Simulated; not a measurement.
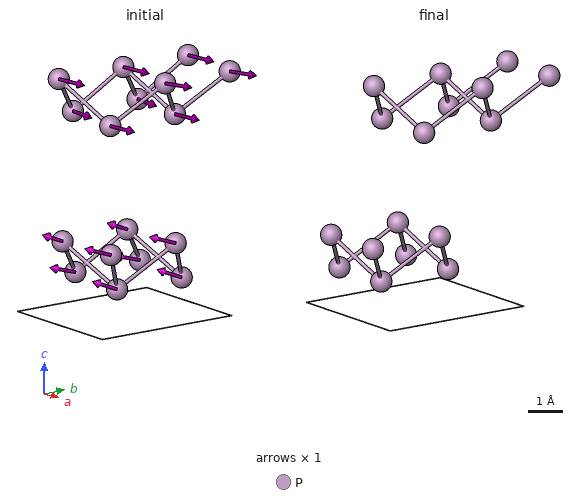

The structure of a free-standing layer of P (a generated structure, set up in P1) (coarse preliminary run) before (left) and after (right) a relaxation, at one scale. The purple arrows give the displacements (the part carried along by the change of the cell is left out), at their true length.

Style: ball-and-stick. Shown: the 1 × 2 repeat of the cell, outlined in the plane, without the vacuum, slightly off an axis.

These are results of DFT PBE+D3(BJ), scalar-relativistic, plane waves, PAW, not measurements. Set-up: plane-wave cutoff 420 eV; k-point mesh 6 × 6 × 1; occupations gaussian; smearing width 0.1 eV; no spin polarisation; cell and atoms relaxed; force threshold 0.025 eV/Å; at most 60 steps.

Summarise the run.

The run was cut off at its time limit before the relaxation converged, so the last structure is only a point on the way. After 6 geometry steps the energy has fallen by 0.934 eV per cell of the calculation. Largest force component: 2.7 eV/Å at the start, 0.043 eV/Å at the end. The atom that moves furthest relative to the cell and the layer's centre is a P atom (0.93 Å at 75° to the normal (+c side)). In the plane the drawn cell goes a 6.421 → 6.503 Å (+1.3 %), b 6.329 → 6.532 Å (+3.2 %). Among the contacts that change: P–P 2.052 → 2.257 Å, P–P 2.394 → 2.248 Å, P–P 2.120 → 2.256 Å, P–P 2.142 → 2.257 Å. Among the angles between lasting bonds that change: P–P–P 97.1° → 92.4°, P–P–P 88.4° → 92.6°, P–P–P 89.7° → 92.6°. Cost: 6.7 min on 1 thread of Arm Neoverse V1 (shared host), peak memory 0.73 GiB.
